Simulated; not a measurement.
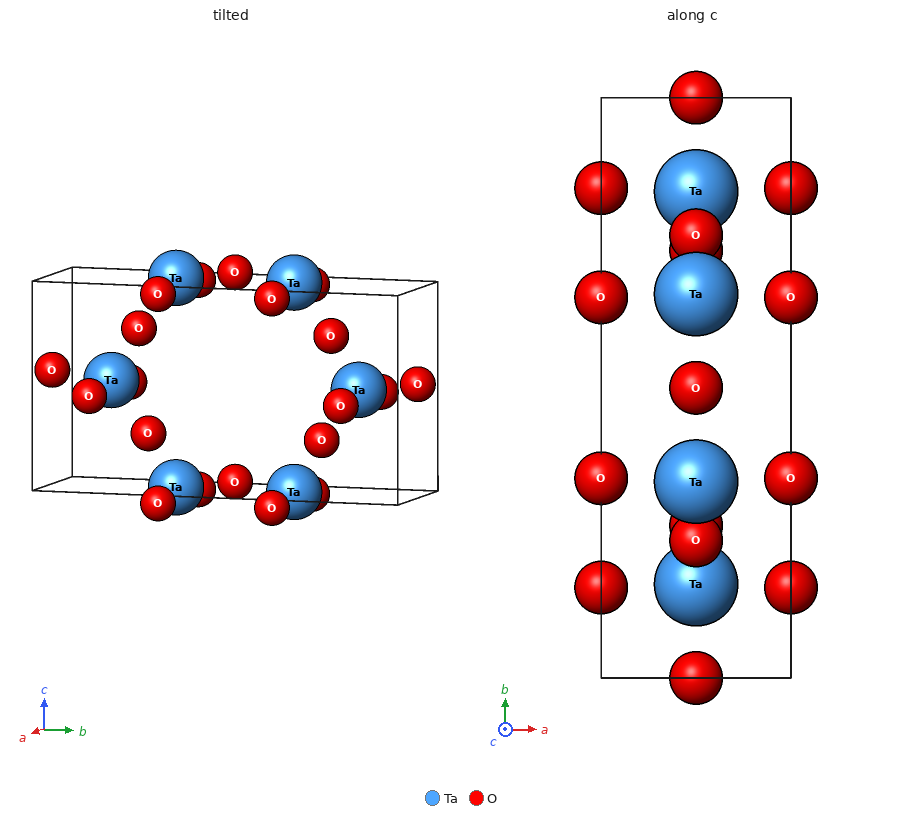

Structure drawing (spheres-only), viewed slightly off an axis and along the c axis. The parallelepiped is the conventional unit cell.

Ta2O5, space group Amm2 (No. 38), a = 3.85 Å, b = 11.76 Å, c = 6.43 Å, α = 90.00°, β = 90.00°, γ = 90.00°.

Method used: unnamed code, DFT PBE, scalar-relativistic, plane waves, PAW. It ran with wavefunction cutoff 420 eV, k-points about 0.28 Å⁻¹ apart, Gaussian smearing of 0.02 eV, no spin polarisation.

Metal or not?

Answer. A semiconductor at this level, with a gap of 2.55 eV on the k-mesh (the true edges may lie between mesh points, so the gap can be somewhat smaller).

The cell started as a structure type filled with these elements by a generator (whether the compound takes this form wasn't checked). Cell shown after relaxation with DFT PBE, scalar-relativistic, plane waves, PAW.

The PBE cell relaxation behind this (7 atoms in its input) took 18 s on 4 threads of Arm Neoverse V1, with a peak memory of 0.49 GiB. The host was shared, so the time is rough. The program was a development build.
